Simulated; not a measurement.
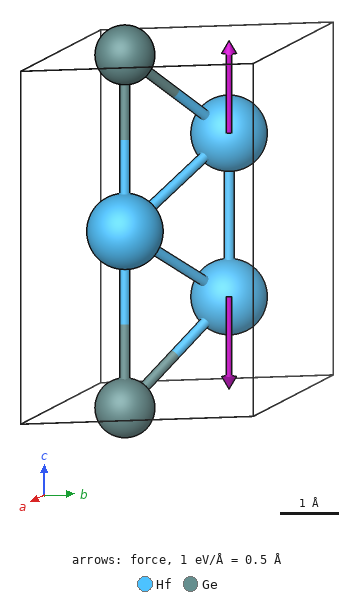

Starting geometry of a crystal of Hf₃Ge (a generated structure, set up in P-6m2) (coarse preliminary run) with the computed forces as purple arrows. A ball-and-stick model of the cell of the calculation, seen slightly off an axis.

Method: DFT PBE, scalar-relativistic, plane waves, PAW.

Input
```yaml
crystal:
  lattice:
    - [4.09700665, 0.0, 0.0]
    - [-2.04850332, 3.54811184, 0.0]
    - [0.0, 0.0, 6.22859677]
  atoms:
    - { symbol: Hf, position: [0.66666667, 0.33333333, 0.5] }
    - { symbol: Hf, position: [0.33333333, 0.66666667, 0.73149051] }
    - { symbol: Hf, position: [0.33333333, 0.66666667, 0.26850949] }
    - { symbol: Ge, position: [0.66666667, 0.33333333, 0.0] }
basis:
  ecutwfc: 420
kpoints:
  mp_grid: { grid: [6, 6, 4] }
hamiltonian:
  xc: pbe
scf:
  occupations: { method: gaussian, width: 0.1 }
  lower_state_search: "off"
output:
  forces: true
  stress: true
  eigenvalues: true
relax:
  adjacent_minimum: "off"
  f_tol: 0.04
  max_steps: 70
  cell: { stress_tol: 0.4 }
```

Launched with:
```bash
dft run input.yaml --threads 1 --pin off --max-ram 2560MiB --backend cpu --events-out ev --progress --plain --runs-dir out
```

What follows when this structure is relaxed?

Answer. It isn't relaxed: the largest force vector, on Hf atoms, is 3.31 eV/Å. The atoms end up moving mostly along the starting forces (cosine between the two patterns 1.00). After 16 accepted moves (19 points after the start) the energy has fallen by 787 meV per atom. Largest force component: 3.3 eV/Å at the start, 0.014 eV/Å at the end. Pressure: 6.52 GPa at the start and 0.32 GPa at the end. The line search rejected the trial step at point 10 of the run, counted from 0. The SCF was repeated twice at an unchanged geometry on a basis and grid sized afresh for the cell, which shifted the energy by 120 meV per atom at most. The largest moves relative to the cell, 0.34 Å, are those of Hf2 and Hf3. Hf2 goes along +c. Ge stays in place. Cell: a = b 4.097 → 3.188 Å (−22.2 %), c 6.229 → 9.538 Å (+53.1 %). Volume −7.3 %. Among the contacts that change: Hf2–Hf3 2.884 → 5.100 Å, Hf1–Ge4 3.114 → 4.769 Å, Hf2–Hf3 (another image) 3.345 → 4.438 Å, Hf1–Hf1 4.097 → 3.188 Å. Near contacts open: Hf2–Hf3 (2.88 → 5.10 Å), Hf2–Hf3 (3.34 → 4.44 Å). Among the angles between lasting bonds that change: Hf2–Hf1–Hf3 62.7° → 108.4°, Hf1–Hf3–Ge4 66.6° → 104.5°, Hf2–Hf1–Hf2 95.4° → 60.9°. The space group stays P-6m2 (No. 187).

The PBE cell relaxation behind this (4 atoms in its input) needed 4.3 min of wall time on one thread of Intel Xeon at 2.7 GHz, with a peak memory of 0.43 GiB. The host was shared, and the program was a development build.
